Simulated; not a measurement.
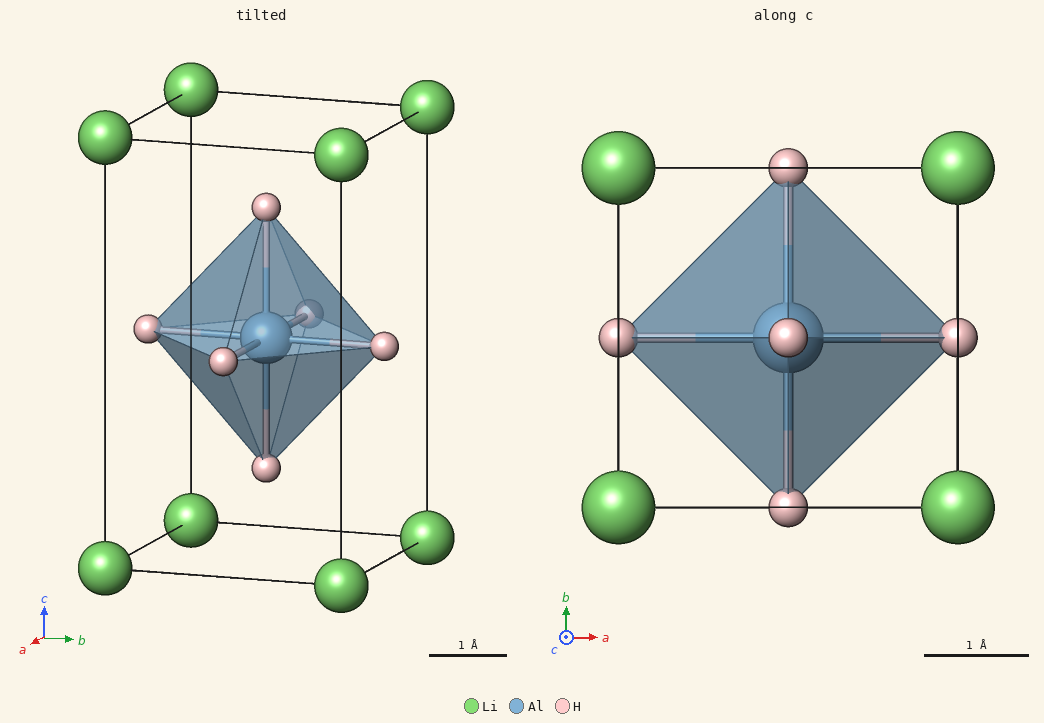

A polyhedral picture of a crystal structure, seen slightly off an axis and along the c axis. One conventional unit cell is framed, with atoms on its boundary repeated.

LiAlH₄, space group P4/mmm (No. 123), a = 3.29 Å, b = 3.29 Å, c = 5.75 Å, α = 90.00°, β = 90.00°, γ = 90.00°.

Computational set-up: DFT, r2SCAN+rVV10, plane waves, PAW, 500 eV cutoff, an 8×8×6 sampling of the Brillouin zone, Fermi-Dirac smearing of 0.03 eV, no spin polarisation.

### Is the electronic structure metallic or gapped?

A semiconductor at this level, with a gap of 2.27 eV, direct.

### State the hydrostatic pressure.

The computed pressure is 0.0 GPa, close to zero.

The cell started as a structure type filled with these elements by a generator (whether the compound takes this form wasn't checked). Earlier steps of the study may have refined or changed the cell and positions. It went into a calculation with the program.

Cost: the r2SCAN+rVV10 single point behind this (6 atoms in its input) took 14 s (wall time) on 2 threads of Intel Xeon at 2.5 GHz (Skylake/Cascade Lake), with a peak memory of 0.54 GiB. The host was shared, so the time is rough. The program was a development build.
